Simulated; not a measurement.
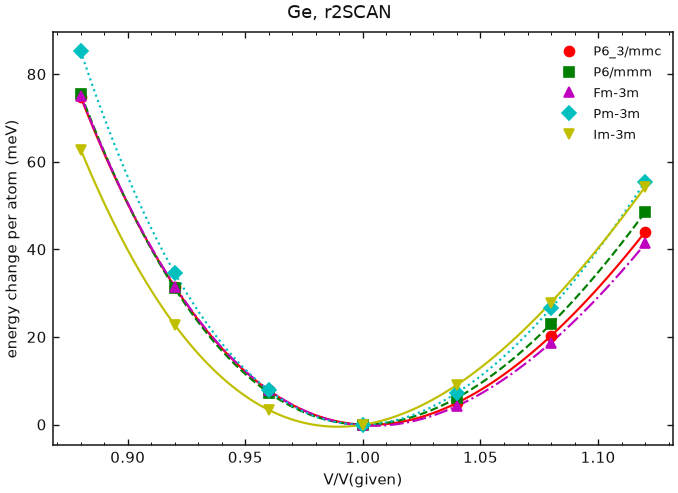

Figure. Energy change per atom against V/V(given), with one curve for each structure, for Ge. Each energy curve has its own zero, so the curves don't rank the structures.

Settings that differ: P6_3/mmc: k mesh 13×13×4; P6/mmm: k mesh 9×9×13; Fm-3m: k mesh 14×14×14; Pm-3m: k mesh 13×13×13; Im-3m: k mesh 15×15×15; V(given) differs: P6_3/mmc 18.85 Å³/atom, P6/mmm 18.80 Å³/atom, Fm-3m 18.95 Å³/atom, Pm-3m 19.28 Å³/atom, Im-3m 18.76 Å³/atom.

The fitted equilibrium volumes, smallest first, are Im-3m 18.56, P6/mmm 18.80, P6_3/mmc 18.90, Fm-3m 19.04, Pm-3m 19.27 Å³/atom. The fitted bulk moduli, smallest first, are Fm-3m 64.6, P6_3/mmc 66.8, Im-3m 70.1, P6/mmm 70.7, Pm-3m 78.3 GPa.

Calculation: plane-wave DFT, scalar-relativistic PAW made under PBE with cores redone for the functional, no dispersion; the given relaxed cell is scaled uniformly, energy at zero smearing counts from the unscaled cell, pressure at the given Fermi-Dirac smearing is positive in compression. Level: r2SCAN, no spin polarisation.

wave cutoff 500 eV; smearing width 0.1 eV.

Cost: 35 timed runs behind this (r2SCAN equation of state) took 2.9 to 37 s of wall time each (median 5.6 s), on one thread of Intel Xeon Platinum 8259CL (Skylake/Cascade Lake). The hosts were shared, so the times are rough. The program was a development build.
